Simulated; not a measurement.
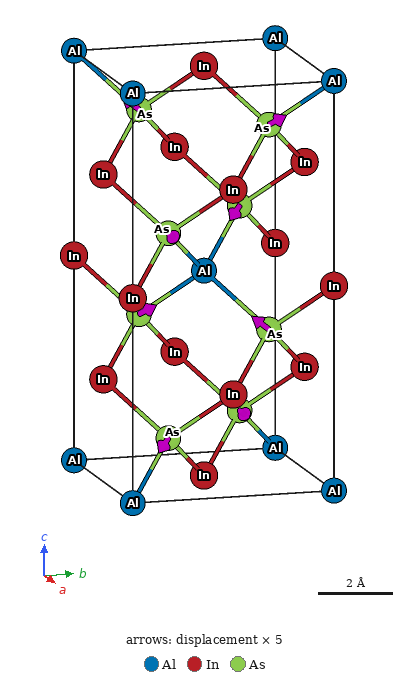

This is a relaxation of a crystal of AlIn$_{3}$As$_{4}$ (a generated structure, set up in I-42m) (coarse preliminary run). The starting structure is drawn; purple arrows show the displacements (the part carried along by the change of the cell is left out), 5 times their true length.

The picture is a ball-and-stick view of the conventional cell (2 times the calculation's cell), seen slightly off an axis. Lengths and directions refer to the drawn axes.

Method: DFT PBE, scalar-relativistic, plane waves, PAW.

Input file:
```yaml
crystal:
  lattice:
    - [-2.8624136, 2.8624136, 5.7248272]
    - [2.8624136, -2.8624136, 5.7248272]
    - [2.8624136, 2.8624136, -5.7248272]
  atoms:
    - { symbol: Al, position: [0.0, 0.0, 0.0] }
    - { symbol: In, position: [0.25, 0.75, 0.5] }
    - { symbol: In, position: [0.5, 0.5, 0.0] }
    - { symbol: In, position: [0.75, 0.25, 0.5] }
    - { symbol: As, position: [0.125, 0.125, 0.5] }
    - { symbol: As, position: [0.375, 0.875, 0.0] }
    - { symbol: As, position: [0.625, 0.625, 0.5] }
    - { symbol: As, position: [0.875, 0.375, 0.0] }
basis:
  ecutwfc: 420
kpoints:
  mp_grid: { grid: [4, 4, 4] }
hamiltonian:
  xc: pbe
scf:
  occupations: { method: gaussian, width: 0.1 }
  lower_state_search: "off"
output:
  forces: true
  stress: true
  eigenvalues: true
relax:
  adjacent_minimum: "off"
  f_tol: 0.04
  max_steps: 70
  cell: { stress_tol: 0.4 }
```

Run as
```bash
dft run input.yaml --threads 1 --pin off --max-ram 2560MiB --backend cpu --events-out ev --progress --plain --runs-dir out
```

Q: What happened in the run?

A: The energy falls by 1.720 eV per cell of the calculation in 3 accepted moves (4 points after the start). Largest force component: 0.95 eV/Å at the start, 0.001 eV/Å at the end. The pressure goes from 14.54 to 0.06 GPa. The SCF was repeated once at an unchanged geometry on a basis and grid sized afresh for the cell, which shifted the energy by 10.2 meV per cell of the calculation at most. The largest moves relative to the cell, 0.13 Å, are those of As5, As6, As7 and As8. As7 goes along [2 2 1]. In and Al stay in place. The drawn cell changes as follows: a = b 5.725 → 6.064 Å (+5.9 %), c 11.450 → 12.119 Å (+5.8 %); the volume changes by +18.8 %. Near-neighbour distances that change, for instance: In3–As5 2.479 → 2.683 Å, In2–As5 2.479 → 2.666 Å, Al1–As5 2.479 → 2.494 Å. Among the angles between lasting bonds that change: As5–In3–As7 109.5° → 114.6°, In2–As7–In3 109.5° → 106.5°, Al1–As7–In2 109.5° → 112.3°. The space group stays I-42m (No. 121). Cost: 2.4 min on 1 thread of Intel(R) Xeon(R) Processor @ 2.50GHz (Skylake/Cascade Lake), on a shared host, peak memory 0.55 GiB.
